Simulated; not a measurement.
System: Mn.

Input

```
crystal:
  lattice:
    - [0.0, 2.3540608157, 2.3540608157]
    - [2.3540608157, 0.0, 2.3540608157]
    - [2.3540608157, 2.3540608157, 0.0]
  atoms:
    - { symbol: Mn, position: [0.125, 0.125, 0.125], spin: 0.531 }
    - { symbol: Mn, position: [0.875, 0.875, 0.875], spin: -0.531 }
hamiltonian:
  xc: lda
  pseudopotentials:
    kind: paw
    paw:
      Mn: "pseudopotentials/Mn.paw"
basis:
  ecutwfc: 420
  fft_grid_basis: typed
kpoints:
  mp_grid: { grid: [13, 13, 13], shift: [0, 0, 0] }
magnetization:
  spin_polarized: true
scf:
  occupations: { method: fermi_dirac, width: 0.05 }
  lower_state_search: "off"
output:
  stress: true
  write_density: true
  write_potential: true
  elf: true
  volumetric_format: npy
```

Below, planes, directions and counts refer to the conventional cell (a = 4.71 Å, b = 4.71 Å, c = 4.71 Å, α = 90.00°, β = 90.00°, γ = 90.00°).

Space group Fd-3m (the run itself found F-43m); set up as Mn, diamond; a generated structure, not necessarily the stable one; changed on purpose from its base cell (volume × 0.92); computed pressure about 16 GPa in this cell; the program warned that a starting moment wasn't kept; spin-polarised, but the moments vanished.

The calculation used an electronic-structure code, DFT, LDA (PW92), plane waves (420 eV) with PAW, scalar-relativistic.

### What will maps of the valence pseudo-density and electron localisation function show?

Mn–Mn (2.04 Å): ρ at the midpoint is about 0.9 e/Å³; the ELF is about 0.35 at the midpoint.

### Does the calculation give a band gap?

It is metallic or semimetallic at this level of theory: no gap opens.

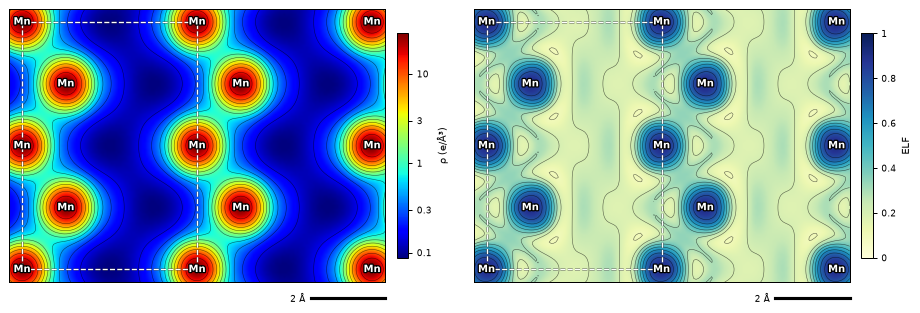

Computed valence pseudo-density and electron localisation function on the (101) plane of the conventional cell, in this order. 

In a PAW calculation such maps are meaningful between the atoms, not at the nuclei.

The run behind this (2 atoms in its input) took 22 s of wall time on 2 threads of Arm Neoverse V1. The host was shared, so the time is rough. The program was a development build.
